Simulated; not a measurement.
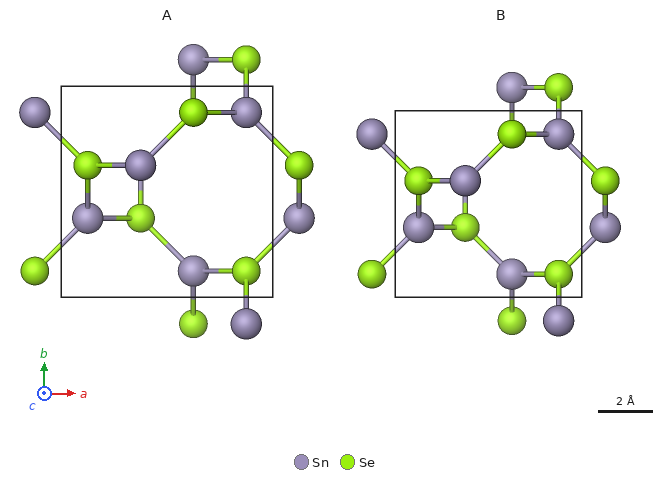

Two geometries of a crystal of SnSe (a generated structure, set up in P4_132) (coarse preliminary run), drawn at one scale. One is the start of a relaxation, the other its converged end. A ball-and-stick model of the cell of the calculation, seen along the c axis.

All numbers below come from DFT PBE, scalar-relativistic, plane waves, PAW. Settings: plane-wave cutoff 420 eV; k-point mesh 4 × 4 × 4; occupations gaussian; smearing width 0.1 eV; no spin polarisation; cell and atoms relaxed; force threshold 0.04 eV/Å; at most 70 steps.

Q: Which geometry has the lower energy?

A: Structure A is the relaxed one. The energy falls by 4.142 eV per cell of the calculation in 4 accepted moves (6 points after the start). All forces vanish by symmetry, so only the cell relaxes. Pressure: 12.53 GPa at the start and 0.00 GPa at the end. The SCF was repeated twice at an unchanged geometry on a basis and grid sized afresh for the cell, which shifted the energy by 32.5 meV per cell of the calculation at most. The atoms keep their places relative to the cell (all moves are under 0.005 Å). The volume changes by +45.3 %, with a = b = c 6.920 → 7.838 Å (+13.3 %). Among the contacts that change: Se–Sn 2.447 → 2.771 Å. The space group stays P4_132 (No. 213).

The PBE cell relaxation behind this (8 atoms in its input) took 2.9 min (wall time) on one thread of Arm Neoverse V2, with a peak memory of 0.69 GiB. Launch command: `dft run input.yaml --threads 1 --pin off --max-ram 2560MiB --backend cpu --events-out ev --progress --plain --runs-dir out`. The host was shared with other jobs. The program was a development build.
